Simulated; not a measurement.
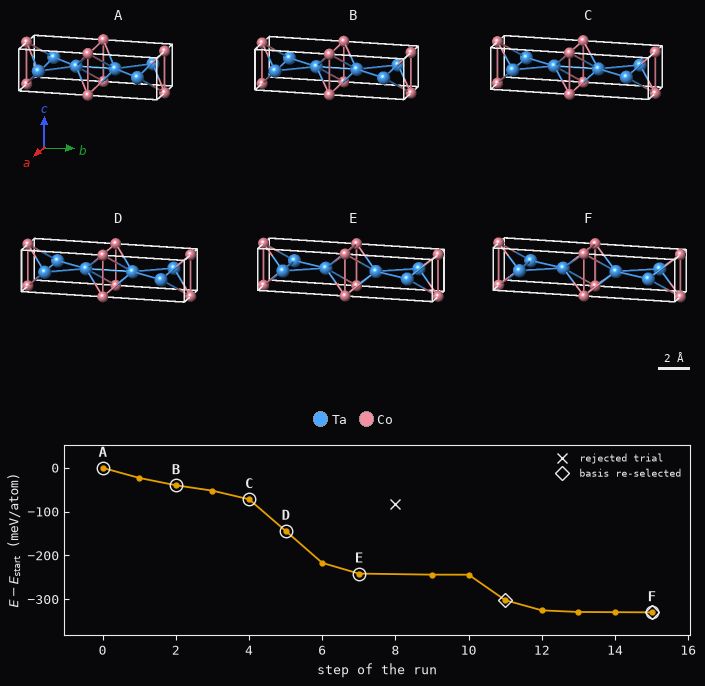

Frames of a relaxation of crystalline Ta2Co (a generated structure, set up in Cmmm) (coarse preliminary run), marked on the history of the run. Style: ball-and-stick. Shown: the conventional cell (2 times the calculation's cell), slightly off an axis. Lengths and directions refer to the drawn axes.

These are results of an electronic-structure code, DFT PBE, scalar-relativistic, plane waves, PAW, not measurements. Settings: plane-wave cutoff 420 eV; k-point mesh 6 × 6 × 6; occupations gaussian; smearing width 0.1 eV; collinear spin; cell and atoms relaxed; force threshold 0.04 eV/Å; at most 70 steps.

What happens along the run?

The energy falls by 330 meV per atom in 12 accepted moves (15 points after the start). Largest force component: 0.15 eV/Å at the start, 0.004 eV/Å at the end. Pressure: −0.27 GPa at the start and −0.06 GPa at the end. The line search rejected the trial step at point 8 of the run, counted from 0. At 2 points the geometry stayed and the basis and grid were re-selected for the new cell (energy shift of 58.2 meV per atom at most each time). The largest moves relative to the cell, 0.049 Å, are those of Ta atoms. Co stays in place. The drawn cell changes as follows: a 3.853 → 2.816 Å (−26.9 %), b 9.233 → 12.155 Å (+31.6 %), c 2.781 → 2.810 Å (+1.0 %); the volume changes by −2.8 %. Among the contacts that change: Co–Co 3.853 → 2.816 Å, Ta–Ta 3.853 → 2.816 Å, Ta–Ta 2.605 → 3.526 Å, Ta–Ta 2.786 → 2.914 Å. Near contacts open: Ta–Ta (2.60 → 3.53 Å). The space group stays Cmmm (No. 65). The program noted that the starting moments weren't kept. The run may lie on a higher electronic state than the lowest, so the end point isn't shown to be the ground-state structure. Energy changes below include the shifts from bases selected anew. From step 0 to 2: Ta atoms move most (0.06 Å), volume −2.5 %, energy −39.7 meV per atom. From step 2 to 4: Ta atoms move most (0.05 Å), volume +2.8 %, energy −32.0 meV per atom. From step 4 to 5: Ta atoms move most (0.03 Å), volume −2.3 %, energy −72.2 meV per atom. From step 5 to 7: volume −3.2 %, energy −97.5 meV per atom. From step 7 to 15: Ta atoms move most (0.02 Å), volume +2.5 %, energy −88.5 meV per atom.

```json
{"step": "0", "E − E(0), meV/atom": "0.00", "largest force component, eV/Å": "0.1459", "pressure, GPa": "-0.27", "volume, Å³/atom": "16.492", "note": ""}
{"step": "1", "E − E(0), meV/atom": "-22.92", "largest force component, eV/Å": "0.1304", "pressure, GPa": "-0.92", "volume, Å³/atom": "16.547", "note": ""}
{"step": "2", "E − E(0), meV/atom": "-39.72", "largest force component, eV/Å": "0.4010", "pressure, GPa": "5.49", "volume, Å³/atom": "16.078", "note": ""}
{"step": "3", "E − E(0), meV/atom": "-52.05", "largest force component, eV/Å": "0.5250", "pressure, GPa": "0.98", "volume, Å³/atom": "16.461", "note": ""}
{"step": "4", "E − E(0), meV/atom": "-71.67", "largest force component, eV/Å": "0.0593", "pressure, GPa": "-2.59", "volume, Å³/atom": "16.533", "note": ""}
{"step": "5", "E − E(0), meV/atom": "-143.84", "largest force component, eV/Å": "0.0272", "pressure, GPa": "-0.47", "volume, Å³/atom": "16.158", "note": ""}
{"step": "6", "E − E(0), meV/atom": "-216.88", "largest force component, eV/Å": "0.3456", "pressure, GPa": "1.68", "volume, Å³/atom": "15.781", "note": ""}
{"step": "7", "E − E(0), meV/atom": "-241.37", "largest force component, eV/Å": "0.3159", "pressure, GPa": "0.63", "volume, Å³/atom": "15.644", "note": ""}
{"step": "8", "E − E(0), meV/atom": "-82.51", "largest force component, eV/Å": "2.1492", "pressure, GPa": "-16.28", "volume, Å³/atom": "16.860", "note": "rejected"}
{"step": "9", "E − E(0), meV/atom": "-243.77", "largest force component, eV/Å": "0.0629", "pressure, GPa": "0.40", "volume, Å³/atom": "15.683", "note": ""}
{"step": "10", "E − E(0), meV/atom": "-243.90", "largest force component, eV/Å": "0.0025", "pressure, GPa": "-0.05", "volume, Å³/atom": "15.700", "note": ""}
{"step": "11", "E − E(0), meV/atom": "-302.05", "largest force component, eV/Å": "0.0006", "pressure, GPa": "4.49", "volume, Å³/atom": "15.700", "note": "same geometry, new basis"}
{"step": "12", "E − E(0), meV/atom": "-325.28", "largest force component, eV/Å": "0.0482", "pressure, GPa": "1.77", "volume, Å³/atom": "15.882", "note": ""}
{"step": "13", "E − E(0), meV/atom": "-329.01", "largest force component, eV/Å": "0.0535", "pressure, GPa": "0.41", "volume, Å³/atom": "15.998", "note": ""}
{"step": "14", "E − E(0), meV/atom": "-329.44", "largest force component, eV/Å": "0.0039", "pressure, GPa": "-0.11", "volume, Å³/atom": "16.031", "note": ""}
{"step": "15", "E − E(0), meV/atom": "-329.85", "largest force component, eV/Å": "0.0040", "pressure, GPa": "-0.06", "volume, Å³/atom": "16.031", "note": "same geometry, new basis"}
```

Limits of the set-up: the k-point mesh may be coarse for a cell with partly filled bands.

Cost: the PBE cell relaxation behind this (3 atoms in its input) took 50 s of wall time on 4 threads of Intel Xeon Gold 6455B (Sapphire Rapids), with a peak memory of 0.55 GiB. Launch command: `dft run input.yaml --threads 4 --pin off --max-ram 8192MiB --backend cpu --events-out ev --progress --plain --runs-dir out`. The host was shared with other jobs. The program was a development build.
